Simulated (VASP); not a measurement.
Geometry relaxation, with input and output: Al2GaN3 (part 2 of 4)

The same run, continued: Al2GaN3 (P-62m, 6 atoms in the cell); Kohn-Sham DFT of a periodic cell, PBE, VASP PAW PBE potentials, recommended, no spin polarisation (VASP 6.6.1); cutoff 520 eV, 4×4×3 k-mesh, Gaussian smearing of 0.15 eV. The structure was made by a generator; it need not be a known phase.

Geometry of the input (Å; fractional positions):
```
4.2473  0.0000  0.0000
-2.1237  3.6783  0.0000
0.0000  0.0000  6.2476
Al 0.0000  0.0000  0.8173
Al 0.0000  0.0000  0.1827
Ga 0.0000  0.0000  0.5000
N  0.4783  0.0000  0.0000
N  -0.0000  0.4783  0.0000
N  0.5217  0.5217  0.0000
```

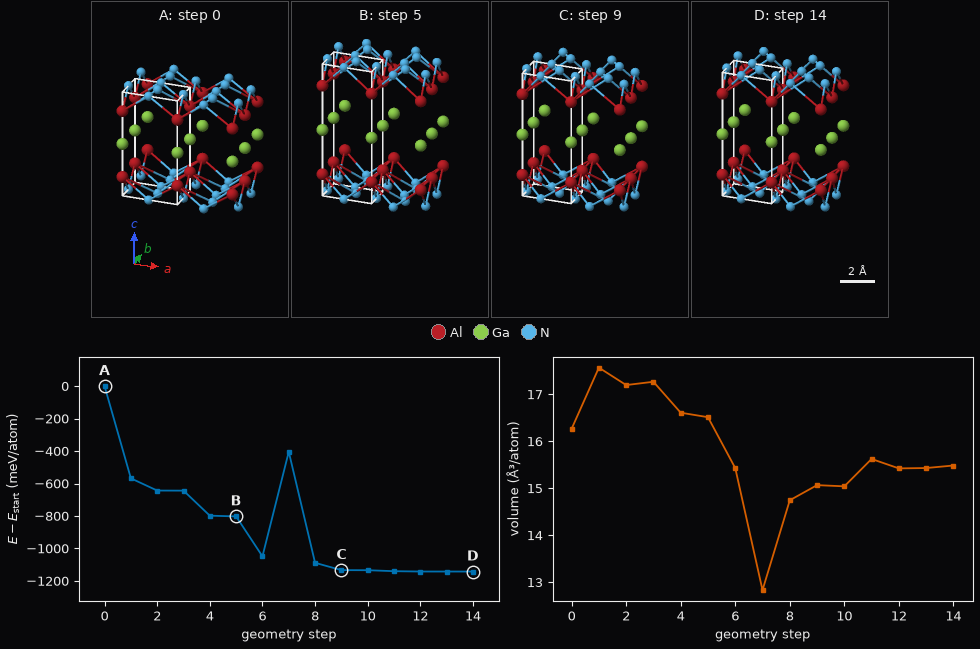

Frames of the relaxation (ball-and-stick view of the cell of the calculation, repeated 2 × 2 × 1, seen slightly off an axis) above the curves, on which the letters mark them (steps are counted from 0).

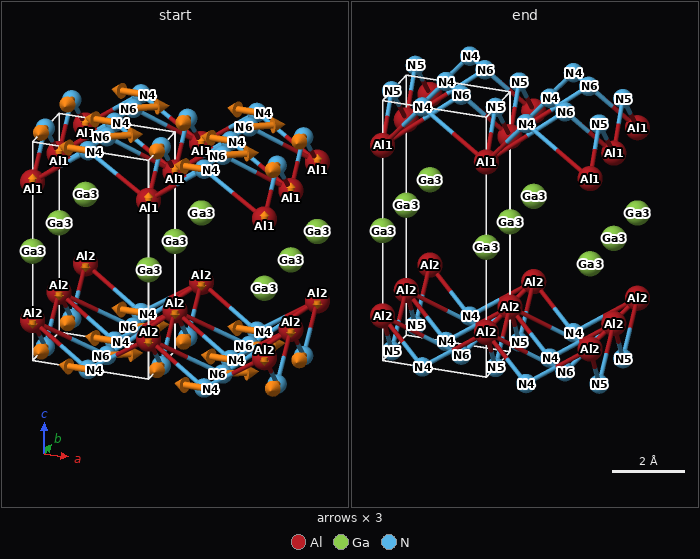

Before (left) and after (right) the relaxation, at one scale (ball-and-stick view of the cell of the calculation, repeated 2 × 2 × 1, seen slightly off an axis). The orange arrows give the displacements (without the part carried along by the change of the cell), magnified 3 times. Over 14 geometry steps the energy falls by 1142 meV per atom. Largest force component: 6.4 eV/Å at the start, 0.053 eV/Å at the end. The largest moves relative to the cell, 0.36 Å, are those of N4, N5 and N6. Largest moves by element: N 0.36 Å, Al 0.08 Å. Ga stays in place. Cell: a = b 4.247 → 3.801 Å (−10.5 %), c 6.248 → 7.425 Å (+18.8 %). Volume −4.8 %. Among the contacts that change: Al1–N4 2.330 → 1.937 Å, Al1–Al2 2.283 → 2.556 Å. Among the angles that change: Al1–N6–Al2 58.7° → 82.5°, Al1–N6–Al1 123.4° → 110.1°, Al1–N6–Al2 177.9° → 167.3°. The space group stays P-62m (No. 189). (Atoms are counted from 1 in the order of the input.)

## Parts of OUTCAR
```
SYSTEM = Al2GaN3
   PREC = Normal
   ENCUT = 520
   EDIFF = 1E-4
   ISMEAR = 0
   LREAL = .FALSE.
   LASPH = .TRUE.
   NELM = 60
   ISIF = 3
   GGA = PE
   IBRION = 2
   NSW = 24
   EDIFFG = -0.08

 ion  position               nearest neighbor table
   1  0.000  0.000  0.817-   3 1.98   2 2.28   5 2.33   4 2.33   6 2.33   5 2.49   4 2.49   6 2.49

   2  0.000  0.000  0.183-   3 1.98   1 2.28   5 2.33   4 2.33   6 2.33   5 2.49   4 2.49   6 2.49

   3  0.000  0.000  0.500-   1 1.98   2 1.98
   4  0.478  0.000  0.000-   1 2.33   2 2.33   1 2.49   2 2.49
   5  0.000  0.478  0.000-   1 2.33   2 2.33   1 2.49   2 2.49
   6  0.522  0.522  0.000-   1 2.33   2 2.33   1 2.49   2 2.49

  LATTYP: Found a hexagonal cell.
 ALAT       =     4.2473459700
 C/A-ratio  =     1.4709516917

  Lattice vectors:

 A1 = (   4.2473459700,   0.0000000000,   0.0000000000)
 A2 = (  -2.1236729800,   3.6783095100,   0.0000000000)
 A3 = (   0.0000000000,   0.0000000000,   6.2476407400)

Analysis of symmetry for initial positions (statically):
=====================================================================
 Subroutine PRICEL returns:
 Original cell was already a primitive cell.

 Routine SETGRP: Setting up the symmetry group for a
 hexagonal supercell.

 Subroutine GETGRP returns: Found 12 space group operations
 (whereof 12 operations were pure point group operations)
 out of a pool of 24 trial point group operations.

The static configuration has the point symmetry D_3h.

Analysis of symmetry for dynamics (positions and initial velocities):
=====================================================================
 Subroutine PRICEL returns:
 Original cell was already a primitive cell.

 Routine SETGRP: Setting up the symmetry group for a
 hexagonal supercell.

 Subroutine GETGRP returns: Found 12 space group operations
 (whereof 12 operations were pure point group operations)
 out of a pool of 24 trial point group operations.

The dynamic configuration has the point symmetry D_3h.

 Subroutine INISYM returns: Found 12 space group operations
 (whereof 12 operations are pure point group operations),
 and found     1 'primitive' translations

----------------------------------------------------------------------------------------

                                     Primitive cell

  volume of cell :      97.6072

  direct lattice vectors                    reciprocal lattice vectors
     4.247345970  0.000000000  0.000000000     0.235441145  0.135932008  0.000000000
    -2.123672980  3.678309510  0.000000000     0.000000000  0.271864017  0.000000000
     0.000000000  0.000000000  6.247640740     0.000000000  0.000000000  0.160060420

  length of vectors
     4.247345970  4.247345969  6.247640740     0.271864017  0.271864017  0.160060420

  position of ions in fractional coordinates (direct lattice)
     0.000000000  0.000000000  0.817263240
     0.000000000  0.000000000  0.182736760
     0.000000000  0.000000000  0.500000000
     0.478333700  0.000000000  0.000000000
     0.000000000  0.478333700  0.000000000
     0.521666300  0.521666300  0.000000000

  ion indices of the primitive-cell ions
   primitive index   ion index
                 1           1
                 2           2
                 3           3
                 4           4
                 5           5
                 6           6

----------------------------------------------------------------------------------------

 KPOINTS: regular mesh

Automatic generation of k-mesh.
 Grid dimensions read from file:
 generate k-points for:    4    4    3

 Generating k-lattice:

  Cartesian coordinates                     Fractional coordinates (reciprocal lattice)
     0.058860286  0.033983002  0.000000000     0.250000000  0.000000000  0.000000000
     0.000000000  0.067966004  0.000000000     0.000000000  0.250000000  0.000000000
     0.000000000  0.000000000  0.053353473     0.000000000  0.000000000  0.333333333

  Length of vectors
     0.067966004  0.067966004  0.053353473

  Shift w.r.t. Gamma in fractional coordinates (k-lattice)
     0.000000000  0.000000000  0.000000000

 Subroutine IBZKPT returns following result:
 ===========================================

 Found      8 irreducible k-points:

 Following reciprocal coordinates:
            Coordinates               Weight
  0.000000  0.000000  0.000000      1.000000
  0.250000  0.000000  0.000000      6.000000
  0.500000  0.000000  0.000000      3.000000
  0.250000  0.250000  0.000000      6.000000
  0.000000  0.000000  0.333333      2.000000
  0.250000  0.000000  0.333333     12.000000
  0.500000  0.000000  0.333333      6.000000
  0.250000  0.250000  0.333333     12.000000
   k-points           NKPTS =      8   k-points in BZ     NKDIM =      8   number of bands    NBANDS=     21
   number of dos      NEDOS =    301   number of ions     NIONS =      6
   total plane-waves  NPLWV =  20736
   dimension x,y,z NGX =    24 NGY =   24 NGZ =   36
   dimension x,y,z NGXF=    48 NGYF=   48 NGZF=   72
   ions per type =               2   1   3
   NGX,Y,Z   is equivalent  to a cutoff of   9.39,  9.39,  9.58 a.u.
   NGXF,Y,Z  is equivalent  to a cutoff of  18.79, 18.79, 19.16 a.u.
 SYSTEM =  Al2GaN3
   PREC   = normal    normal or accurate (medium, high low for compatibility)
   ISTART =      0    job   : 0-new  1-cont  2-samecut
   ICHARG =      2    charge: 1-file 2-atom 10-const
   ISPIN  =      1    spin polarized calculation?
   LNONCOLLINEAR =      F non collinear calculations
   LSORBIT =      F    spin-orbit coupling
   LASPH  =      T    aspherical Exc in radial PAW
   ENCUT  =  520.0 eV  38.22 Ry    6.18 a.u.   7.90  7.90 11.62*2*pi/ulx,y,z
   NELM   =     60;   NELMIN=  2; NELMDL= -5     # of ELM steps
   EDIFF  = 0.1E-03   stopping-criterion for ELM
   LREAL  =      F    real-space projection
   EDIFFG = -.8E-01   stopping-criterion for IOM
   NSW    =     24    number of steps for IOM
   IBRION =      2    ionic relax: 0-MD 1-quasi-New 2-CG
   NFREE  =      1    steps in history (QN), initial steepest desc. (CG)
   ISIF   =      3    stress and relaxation
   ISYM   =      2    0-nonsym 1-usesym 2-fastsym
   POTIM  = 0.5000    time-step for ionic-motion
   TEBEG  =    0.0;   TEEND  =   0.0 temperature during run
   PSTRESS=    0.0 pullay stress
   NELECT =      34.0000    total number of electrons
   NUPDOWN=      -1.0000    fix difference up-down
   EMIN   =  10.00;   EMAX   =-10.00  energy-range for DOS
   EFERMI =   0.00;   METHOD = LEGACY
   ISMEAR =     0;   SIGMA  =   0.15  broadening in eV -4-tet -1-fermi 0-gaus
   EFERMI_NEDOS =   21; number of points for ismear=-14 and -15
   IALGO  =     68    algorithm
   IMIX   =      4    mixing-type and parameters
     AMIX     =   0.40;   BMIX     =  1.00
     AMIX_MAG =   1.60;   BMIX_MAG =  1.00
  volume/ion in A,a.u.               =      16.27       109.78
  Fermi-wavevector in a.u.,A,eV,Ry     =   1.151880  2.176737 18.052577  1.326827
  Thomas-Fermi vector in A             =   2.288535
   LORBIT       =      0    0 simple, 1 ext, 2 COOP (PROOUT), +10 PAW based schemes
   GGA     = PE    functional components
   LHFCALC =     F    Hartree Fock is set to
   AEXX    =    0.0000 exact exchange contribution
   IVDW    =     0    specifies the selected vdW correction
   LEPSILON=     F    determine dielectric tensor
   LRPA    =     F    only Hartree local field effects (RPA)
 conjugate gradient relaxation of ions
 non-spin polarized calculation
 RMM-DIIS sequential band-by-band and
 Gauss-broadening in eV      SIGMA  =   0.15
  energy-cutoff  :      520.00
  volume of cell :       97.61
 maximum number of plane-waves:      2642
   NGX = 15   NGY = 15   NGZ = 23

--------------------------------------- Ionic step        1  -------------------------------------------

 number of electron      34.0000021 magnetization

 Free energy of the ion-electron system (eV)
  ---------------------------------------------------
  ext. energy  EPLUGINS =         0.00000000
  ---------------------------------------------------
  free energy    TOTEN  =       -22.77060134 eV

  energy without entropy =      -22.73865634  energy(sigma->0) =      -22.75462884

------------------------ aborting loop because EDIFF is reached ----------------------------------------

  FORCE on cell =-STRESS in cart. coord.  units (eV):
  Direction    XX          YY          ZZ          XY          YZ          ZX
  --------------------------------------------------------------------------------------
  -------------------------------------------------------------------------------------
  Total      -10.6201935    -10.6201935     36.2056870     -0.0000000     -0.0000000      0.0000000
  in kB     -174.3255548   -174.3255550    594.2995733     -0.0000002     -0.0000000      0.0000000
  external PRESSURE =      81.8828212 kB  Pullay stress =       0.0000000 kB

 VOLUME and BASIS-vectors are now :
 -----------------------------------------------------------------------------
  energy-cutoff  :      520.00
  volume of cell :       97.61
      direct lattice vectors                 reciprocal lattice vectors
     4.247345970  0.000000000  0.000000000     0.235441145  0.135932008  0.000000000
    -2.123672980  3.678309510  0.000000000     0.000000000  0.271864017  0.000000000
     0.000000000  0.000000000  6.247640740     0.000000000  0.000000000  0.160060420

 POSITION                                       TOTAL-FORCE (eV/Angst)
 -----------------------------------------------------------------------------------
      0.00000      0.00000      5.10597        -0.000000      0.000000      6.355234
      0.00000      0.00000      1.14167        -0.000000      0.000000     -6.355234
      0.00000      0.00000      3.12382        -0.000000      0.000000      0.000000
      2.03165      0.00000      0.00000        -1.311894      0.000000      0.000000
     -1.01582      1.75946      0.00000         0.655947     -1.136134     -0.000000
      1.10785      1.91885      0.00000         0.655947      1.136134      0.000000
 -----------------------------------------------------------------------------------
    total drift:                               -0.000007     -0.000011     -0.000001

  FREE ENERGIE OF THE ION-ELECTRON SYSTEM (eV)
  ---------------------------------------------------
  free  energy   TOTEN  =       -22.7706013402 eV

  energy  without entropy=      -22.7386563389  energy(sigma->0) =      -22.75462884

--------------------------------------- Ionic step        2  -------------------------------------------

 number of electron      34.0000148 magnetization

------------------------ aborting loop because EDIFF is reached ----------------------------------------

  FORCE on cell =-STRESS in cart. coord.  units (eV):
  Direction    XX          YY          ZZ          XY          YZ          ZX
  --------------------------------------------------------------------------------------
  -------------------------------------------------------------------------------------
  Total        0.1927043      0.1927043     -1.7863970      0.0000000     -0.0000000      0.0000000
  in kB        2.9287746      2.9287746    -27.1501699      0.0000000     -0.0000000      0.0000000
  external PRESSURE =      -7.0975402 kB  Pullay stress =       0.0000000 kB

 VOLUME and BASIS-vectors are now :
 -----------------------------------------------------------------------------
  energy-cutoff  :      520.00
  volume of cell :      105.42
      direct lattice vectors                 reciprocal lattice vectors
     3.884660622 -0.000000000  0.000000000     0.257422745  0.148623091  0.000000000
    -1.942330307  3.364214785  0.000000000     0.000000000  0.297246182  0.000000000
     0.000000000 -0.000000000  8.066389805    -0.000000000 -0.000000000  0.123971197

 POSITION                                       TOTAL-FORCE (eV/Angst)
 -----------------------------------------------------------------------------------
     -0.00000      0.00000      6.98821        -0.000000     -0.000000     -4.353478
     -0.00000      0.00000      1.07818         0.000000     -0.000000      4.353478
     -0.00000      0.00000      4.03319        -0.000000     -0.000000     -0.000000
      1.80028     -0.00000      0.00000        -2.188384      0.000000     -0.000000
     -0.90014      1.55909      8.06639         1.094192     -1.895196     -0.000000
      1.04219      1.80513      0.00000         1.094192      1.895196      0.000000
 -----------------------------------------------------------------------------------
    total drift:                               -0.000002     -0.000004      0.000000

  FREE ENERGIE OF THE ION-ELECTRON SYSTEM (eV)
  ---------------------------------------------------
  free  energy   TOTEN  =       -26.1777033436 eV

  energy  without entropy=      -26.1414664560  energy(sigma->0) =      -26.15958490

--------------------------------------- Ionic step        3  -------------------------------------------

 number of electron      34.0000077 magnetization

------------------------ aborting loop because EDIFF is reached ----------------------------------------

  FORCE on cell =-STRESS in cart. coord.  units (eV):
  Direction    XX          YY          ZZ          XY          YZ          ZX
  --------------------------------------------------------------------------------------
  -------------------------------------------------------------------------------------
  Total       -5.5801878     -5.5801878      3.9323549     -0.0000000      0.0000000     -0.0000000
  in kB      -86.6396609    -86.6396610     61.0549154     -0.0000001      0.0000000     -0.0000000
  external PRESSURE =     -37.4081355 kB  Pullay stress =       0.0000000 kB

 VOLUME and BASIS-vectors are now :
 -----------------------------------------------------------------------------
  energy-cutoff  :      520.00
  volume of cell :      103.19
      direct lattice vectors                 reciprocal lattice vectors
     4.030611440 -0.000000000  0.000000000     0.248101315  0.143241361  0.000000000
    -2.015305715  3.490611901  0.000000000     0.000000000  0.286482722  0.000000000
     0.000000000 -0.000000000  7.334493922    -0.000000000 -0.000000000  0.136342059

 POSITION                                       TOTAL-FORCE (eV/Angst)
```

Timing: the PBE cell relaxation behind this (6 atoms in its input) took 81 s of wall time on one MPI rank of Intel Xeon Platinum 8488C (Sapphire Rapids). Command: `mpirun -np 1 vasp_std > vasp.out`. The host was shared with other jobs.
